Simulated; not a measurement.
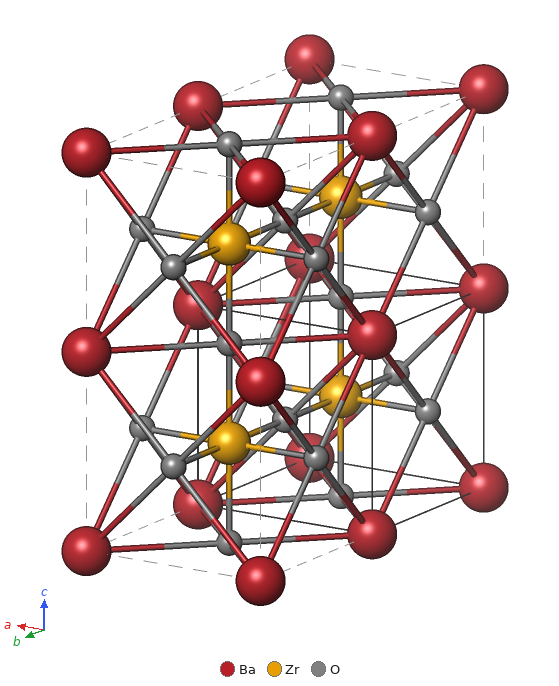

A ball-and-stick rendering, viewed from a general direction. Solid lines give the simulation cell, repeated here 1×2×2 times.

Input deck:
```yaml
crystal:
  lattice:
    - [4.1633013651, 0.0, 0.0]
    - [0.0, 4.1633013651, 0.0]
    - [0.0, 0.0, 4.1633013651]
  atoms:
    - { symbol: Ba, position: [0.0, 0.0, 0.0] }
    - { symbol: Zr, position: [0.5, 0.5, 0.5] }
    - { symbol: O, position: [0.5, 0.5, 0.0] }
    - { symbol: O, position: [0.5, 0.0, 0.5] }
    - { symbol: O, position: [0.0, 0.5, 0.5] }
kpoints:
  mp_grid: { grid: [6, 6, 6] }
hamiltonian:
  xc: r2scan
scf:
  occupations: { method: fixed }
dielectric: {}
```

Electronic-structure method: DFT, r2SCAN, plane waves, PAW. Parameters: a kinetic-energy cutoff of 500 eV, a 6×6×6 k-point grid, no spin polarisation.

### What is the electronic character?

An insulator at this level, with a gap of 3.81 eV, indirect; the smallest direct gap is 4.00 eV.

### State the electronic part of the dielectric constant.

ε∞ averages 4.5.

The structure comes from a structure type filled with these elements by a generator (whether the compound takes this form wasn't checked). The cell was then strained or its atoms displaced on purpose. The program was used for an electronic-structure calculation on it.

Timing: the run behind this (5 atoms in its input) needed 16 s on one NVIDIA H100 GPU, with 2 threads of AMD EPYC 7R13 (Zen 3). The host was shared with other jobs. The program was a development build.
